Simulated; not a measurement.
The compound is AgSbTe2 (space group P4/mmm, No. 123), taken as the input geometry of an electronic-structure calculation (not necessarily at equilibrium); the starting structure was generated, so it need not be a known form of this composition.

```xyz
4
Lattice="4.2570 0.0000 0.0000 0.0000 4.2570 0.0000 0.0000 0.0000 6.2411" Properties=species:S:1:pos:R:3 pbc="T T T"
Ag    0.0000    0.0000    0.0000
Te    0.0000    0.0000    3.1205
Sb    2.1285    2.1285    3.1205
Te    2.1285    2.1285    0.0000
```

Bonds are taken as Ag–Te below 3.5 Å and Sb–Te below 3.5 Å. The graph is simplified in the usual way: terminal and isolated atoms are pruned, two-connected atoms become edges.

Derive the underlying net.

The result is a uninodal 6-connected, three-periodic net: Ag, Te and Sb are 6-connected nodes. It is the pcu net, known from NaCl, ReO3 and the B-X framework of perovskite. It is a single net, without interpenetration.

```json
{"node": "Ag, Te and Sb", "links": "6", "point symbol": "4¹²·6³", "coordination sequence": "6 18 38 66"}
```

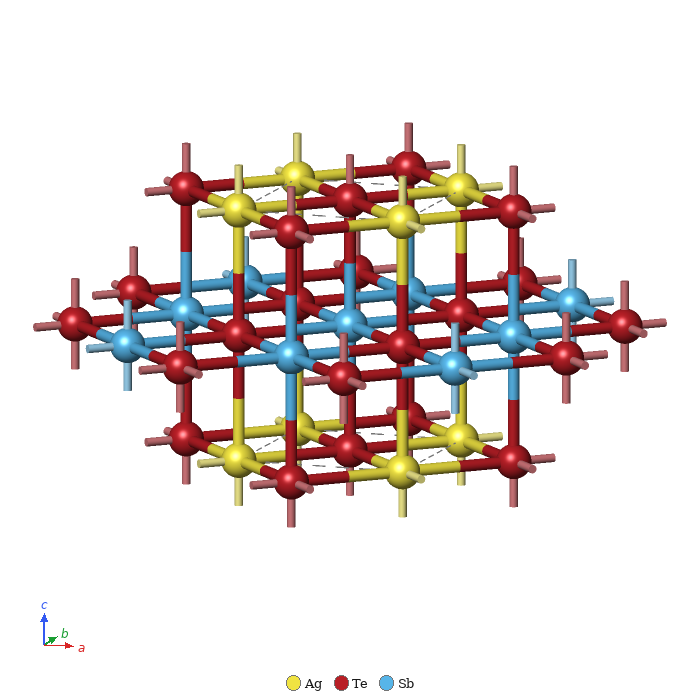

Nodes are coloured by element. Edges to nodes outside the piece are drawn as stubs.

Cost: the HSE06 single point behind this (4 atoms in its input) took 33 s of wall time on 4 threads (processor not recorded). The command was `dft run input.yaml --threads 4 --pin off --max-ram 3686MiB --backend cpu --events-out ev --progress --plain --runs-dir out`. The program was a development build.
